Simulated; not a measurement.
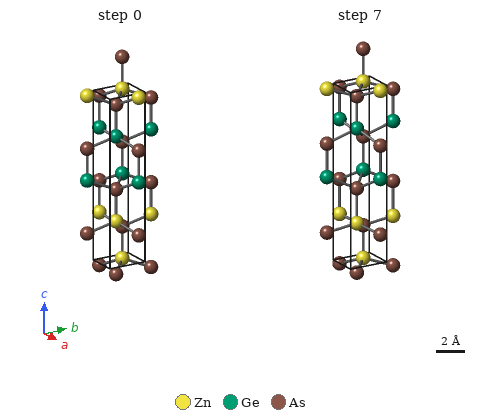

The structure of solid ZnGeAs₂ (a generated structure, set up in P3m1) before (left) and after (right) a relaxation, at one scale.

A ball-and-stick model of the cell of the calculation, seen slightly off an axis.

The calculation used DFT, PBEsol, plane waves, PAW.

Input file:
```yaml
crystal:
  lattice:
    - [3.8677443039, 0.0, 0.0]
    - [-1.9338721519, 3.3495648225, 0.0]
    - [0.0, 0.0, 12.6320528964]
  atoms:
    - { symbol: Zn, position: [0.3333333333, 0.6666666667, 0.0] }
    - { symbol: Ge, position: [0.3333333333, 0.6666666667, 0.5] }
    - { symbol: Zn, position: [0.6666666667, 0.3333333333, 0.25] }
    - { symbol: Ge, position: [0.6666666667, 0.3333333333, 0.75] }
    - { symbol: As, position: [0.3333333333, 0.6666666667, 0.1875] }
    - { symbol: As, position: [0.3333333333, 0.6666666667, 0.6875] }
    - { symbol: As, position: [0.6666666667, 0.3333333333, 0.4375] }
    - { symbol: As, position: [0.6666666667, 0.3333333333, 0.9375] }
kpoints:
  mp_grid: { grid: [6, 6, 2] }
hamiltonian:
  xc: pbesol
scf:
  occupations: { method: fermi_dirac, width: 0.03 }
relax:
  f_tol: 0.01
  cell: {}
  max_steps: 120
output:
  write_density: true
  write_potential: true
  elf: true
  volumetric_format: npy
```

Launched with:
```bash
dft run input.yaml --threads 4 --pin off --max-ram 4608MiB --backend cpu --events-out ev --progress --plain --runs-dir out
```

### What changed between the two?

The atom that moves furthest relative to the cell is Zn3 (0.27 Å along −c). Largest moves by element: Zn 0.27 Å, Ge 0.22 Å, As 0.15 Å. The volume changes by +11.4 %, with a = b 3.868 → 4.002 Å (+3.5 %), c 12.632 → 13.149 Å (+4.1 %). Some distances before and after: Zn3–As7 2.369 → 2.591 Å, Ge4–As6 2.369 → 2.520 Å, Ge2–As7 2.369 → 2.508 Å, Ge2–As6 2.369 → 2.486 Å. Among the angles between lasting bonds that change: Zn1–As5–Zn3 109.5° → 104.0°, As5–Zn3–As7 109.5° → 104.0°, As5–Zn3–As5 109.5° → 114.4°. The space group stays P3m1 (No. 156). Over 5 accepted moves (7 points after the start) the energy falls by 0.668 eV per cell of the calculation. Largest force component: 1 eV/Å at the start, 0.0068 eV/Å at the end. The pressure goes from 8.69 to 0.03 GPa. The line search rejected the trial step at point 3 of the run, counted from 0. At 1 point the geometry stayed and the basis and grid were re-selected for the new cell (energy shift of 6.0 meV per cell of the calculation at most each time). The run took 36 s on 4 threads of Arm Neoverse V1, with other jobs on the host, peak memory 0.68 GiB.
